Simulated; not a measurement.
System: CdI2-type SiS$_{2}$, space group P-3m1, 3 atoms in the cell, relaxed with r2SCAN+rVV10; a = 3.281 Å, c = 5.893 Å (hexagonal axes). Starting point: PBE, built-in PAW set, no spin polarisation, no spin-orbit coupling, 6×6×2 k mesh, 420 eV cutoff, fixed occupations. Many-body step: G0W0 with empty bands 163, screening cutoff 120 eV and frequency treatment contour deformation.

In PBE the smallest gap over these k points is 1.40 eV, with direct gaps of 1.96 eV at M, 2.21 eV at L and 3.74 eV at (0.00, 0.17, 0.00).

### What does G0W0 give?

Over the k points that were corrected, the smallest gap goes from 1.40 eV in PBE ((0.00, 0.17, 0.00) to M) to 2.39 eV in G0W0 ((0.00, 0.17, 0.00) to M), a change of +0.99 eV (+71 %). Counted from the valence top, the lowest empty level moves by +0.99 eV at M, +1.02 eV at L and +1.14 eV at (0.00, 0.17, 0.00); over the 12 points that were corrected the shifts run from +0.99 to +1.18 eV: a spread of 0.19 eV on a mean of 1.09 eV, so one scissor shift describes this level only roughly. Only two empty levels a point were corrected, so a higher one could drop under them. The top filled level also moves against the valence top, by −0.14 eV at K. The quasiparticle weight (renormalisation factor) lies between 0.74 and 0.79 for the top filled and first empty levels.

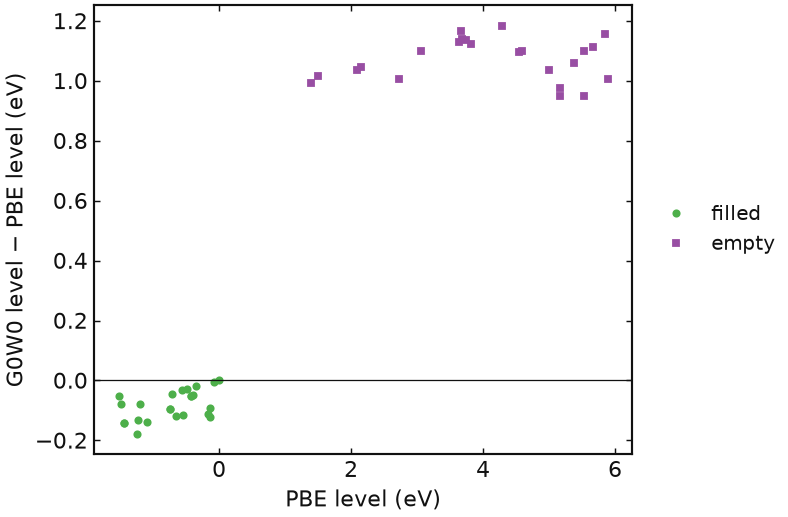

Change of each level from PBE to G0W0 against its PBE energy, both sets counted from their own valence top. Levels over 8 eV under the top or 5 eV above the conduction bottom aren't drawn.

```
           k point  PBE direct gap (eV)  G0W0 direct gap (eV)
                 M                 1.96                  2.98
                 L                 2.21                  3.27
(0.00, 0.17, 0.00)                 3.74                  4.88
```

The k mesh is coarse (spacing up to 0.53 Å⁻¹), so the values aren't converged. The cell was built by a generator and needn't be a form met in nature. Bands, cutoffs and mesh are finite, so these values aren't at the basis limit.

Timing: the run behind this (3 atoms in its input) needed 32 s on 2 threads of Arm Neoverse V1, with a peak memory of 0.37 GiB. Launch command: `dft run input.yaml --threads 2 --pin off --max-ram 2211MiB --backend cpu --events-out ev --progress --plain --runs-dir out`. The host was shared, and the program was a development build.
